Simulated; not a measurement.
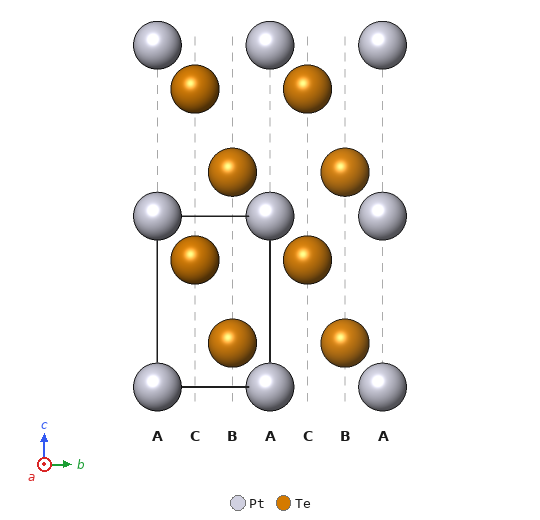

Projection along an edge of the hexagonal mesh, stacking direction c upwards. The dashed lines mark the three columns A (0, 0), B (1/3, 2/3) and C (2/3, 1/3). The sequence starts with the first layer at or above the cell's origin.

System Te2Pt (space group P-3m1, No. 164); source of the atomic positions: the input geometry of an electronic-structure calculation (not necessarily at equilibrium); the starting structure was generated, so it need not be a known form of this composition.

Q: Read off the stacking sequence over one period.

A: Pt(A) – Te(B) – Te(C) (three layers in 5.31 Å).

Q: How are the Te layers alone stacked?

A: Te layers alone: BC, the hexagonal close-packed type.

Q: Which positions between or in the Te layers do the other atoms fill?

A: Pt: one octahedral site in each hexagonal cell. One of the two gaps between Te layers is empty, 2.58 Å wide.

Q: What short polytype symbol fits?

A: Polytype symbol 1T, the symbol of a layered MX2 polytype (number of slabs in the repeat and lattice).

Heights of the layers:

```tsv
layer	atoms (column)	height (Å)	to next (Å)
1	Pt(A)	0.00	1.36
2	Te(B)	1.36	2.58
3	Te(C)	3.95	1.36
```

Cost: the PBEsol single point behind this (3 atoms in its input) took 0.89 s of wall time on 4 threads of Arm Neoverse V2. Command: `dft run input.yaml --threads 4 --pin off --max-ram 3686MiB --backend cpu --events-out ev --progress --plain --runs-dir out`. The host was shared, and the program was a development build.
